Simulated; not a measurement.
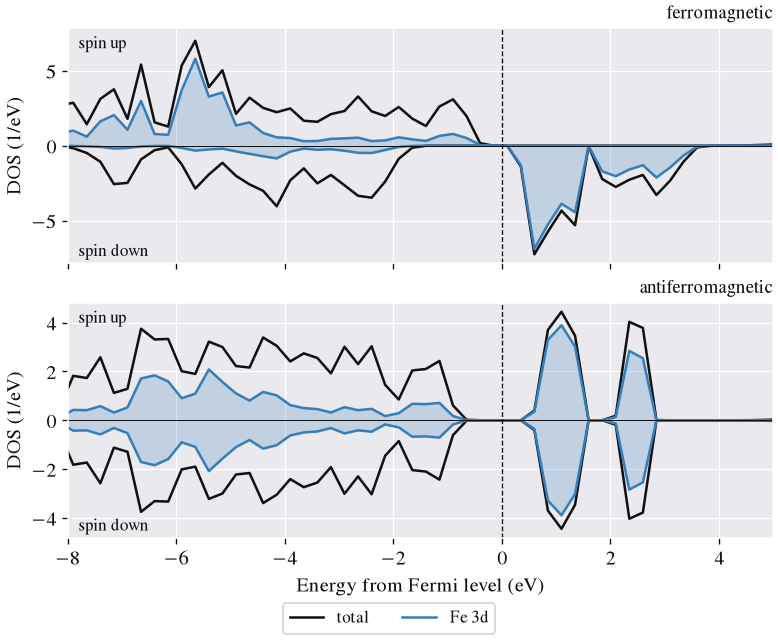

Spin-resolved densities of states of FeHO₂, space group Pmn2_1 (No. 31), 8 atoms in the cell, in two magnetic states on the same cell (spin down negative; each from its own Fermi level). Computed with an electronic-structure code: DFT with r2SCAN, PAW plane waves, spin-polarised, 4×4×6 k mesh, 500 eV cutoff.

> How does the magnetic order change the electronic structure?

Ferromagnetic: net moment 10.0 μB, local moments 10.0 μB in all, gap 0.48 eV; antiferromagnetic: net moment 0.0 μB, local moments 8.8 μB in all, gap 1.23 eV.

> Which of these states is lowest in energy?

The antiferromagnetic one; the ferromagnetic state lies 67 meV an atom higher. Other orders weren't compared here.

The structure was built from a prototype or by substitution, so it need not be a known phase.

Of two timed runs behind this (inputs of 8 atoms), the shorter needed 2.5 min of wall time and the longer 3.3 min, on one thread (processor not recorded). The program was a development build.
